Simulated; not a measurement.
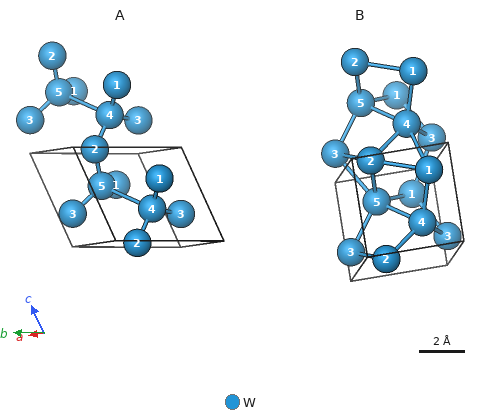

Two geometries of a crystal of W (built on the random type) (coarse preliminary run), drawn at one scale. One is the start of a relaxation, the other its converged end. Style: ball-and-stick. Shown: the cell of the calculation, repeated 1 × 1 × 2 with one cell outlined, from a free direction.

Method: DFT PBE, scalar-relativistic, plane waves, PAW. Set-up: plane-wave cutoff 420 eV; k-point mesh 6 × 6 × 6; occupations gaussian; smearing width 0.1 eV; no spin polarisation; cell and atoms relaxed; force threshold 0.04 eV/Å; at most 70 steps.

**Which geometry has the lower energy?**

Structure B is the relaxed one. Case: random cell with space group R32 (No. 155). The largest moves relative to the cell, 0.64 Å, are those of W1, W2 and W3. W2 goes along [−1 1 0]. Cell: a = b = c 4.889 → 4.573 Å (−6.5 %), α 66.9° → 92.8°, β 66.9° → 92.8°, γ 66.9° → 92.8°. Volume +0.5 %. Among the contacts that change: W1–W4 4.558 → 2.888 Å, W1–W2 3.110 → 4.478 Å, W1–W2 (another image) 3.772 → 2.737 Å, W1–W4 (another image) 1.844 → 2.587 Å. New near contacts form: W1–W2 (3.77 → 2.74 Å), W1–W3 (3.77 → 2.74 Å), W1–W4 (4.56 → 2.89 Å), W1–W5 (4.56 → 2.89 Å). Bond angles that change, for instance: W4–W1–W5 121.7° → 95.5°, W1–W4–W5 103.1° → 88.2°, W1–W4–W2 115.0° → 119.9°. The space group stays R32 (No. 155). After 13 accepted moves (15 points after the start) the energy has fallen by 8949 meV per atom. The largest force component goes from 31 to 0.0077 eV/Å. The pressure goes from 187.43 to 0.06 GPa. At 2 points the geometry stayed and the basis and grid were re-selected for the new cell (energy shift of 27.6 meV per atom at most each time). The run took of the order of 10 core-minutes on a shared host.
